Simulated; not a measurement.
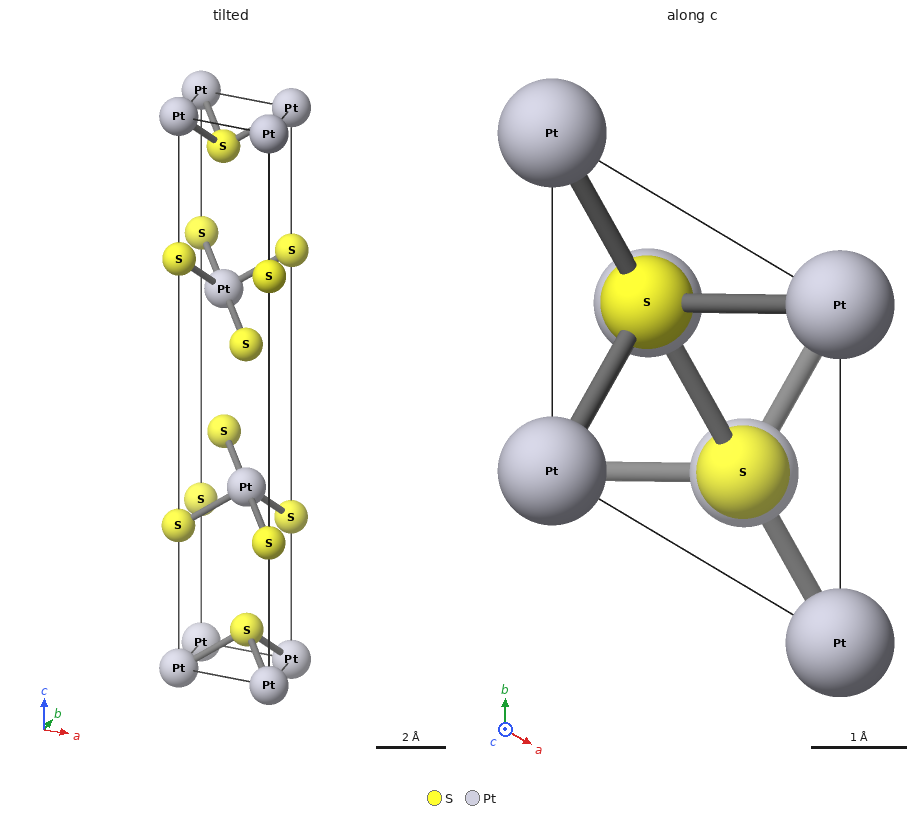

The figure gives a ball-and-stick picture of the atoms, viewed slightly off an axis and along the c axis. Lines trace the edges of the drawn cell (a repeat of the simulation cell).

PtS2, a = 3.529 Å, b = 3.558 Å, c = 16.569 Å, α = 90.00°, β = 90.00°, γ = 120.83°. Strictly the space group is P-1 (No. 2, within 0.01 Å). It is a distorted form of a rhombohedral (trigonal R) structure, space group R-3m (No. 166) within 0.25 Å: cadmium chloride (CdCl₂) type. The model was built from a structure type filled with these elements by a generator (whether the compound takes this form wasn't checked). The cell was then strained or its atoms displaced on purpose. An electronic-structure calculation with the program was run on it.

This one geometry was computed with an electronic-structure code (DFT, plane waves, PAW) at three levels of theory: HSE06, PBE and r2SCAN.

Which level gives the highest pressure at this volume, and what does that say about its equilibrium volume?

Highest: PBE (3.5 GPa), which points to the largest equilibrium volume. Lowest, with the smallest volume: HSE06 (-0.9 GPa). Levels within 0.5 GPa of each other can't be told apart.

How does the band gap change with the level of theory?

PBE: a gap of 0.93 eV, indirect; r2SCAN: a gap of 1.09 eV, indirect; HSE06: a gap of 1.67 eV, indirect.

Collect the results in a table.

| level | cutoff (eV) | k-mesh of the run's cell | gap (eV) | pressure (GPa) |
| --- | --- | --- | --- | --- |
| HSE06 | 420 | 6×6×6 | 1.67 | -0.9 |
| PBE | 420 | 8×8×8 | 0.93 | 3.5 |
| r2SCAN | 500 | 8×8×8 | 1.09 | 1.2 |

Gaps are taken on the k-mesh, the band path or extra points of each run.

Wall-clock times with 3 atoms in the input: PBE single point, 5 s; r2SCAN single point, 13 s; HSE06 single point, 2.2 min. They ran on 4 threads (processor not recorded). Launch command: `dft run input.yaml --threads 4 --pin off --max-ram 3686MiB --backend cpu --events-out ev --progress --plain --runs-dir out`. Each time covers all that its run computed. The program was a development build.
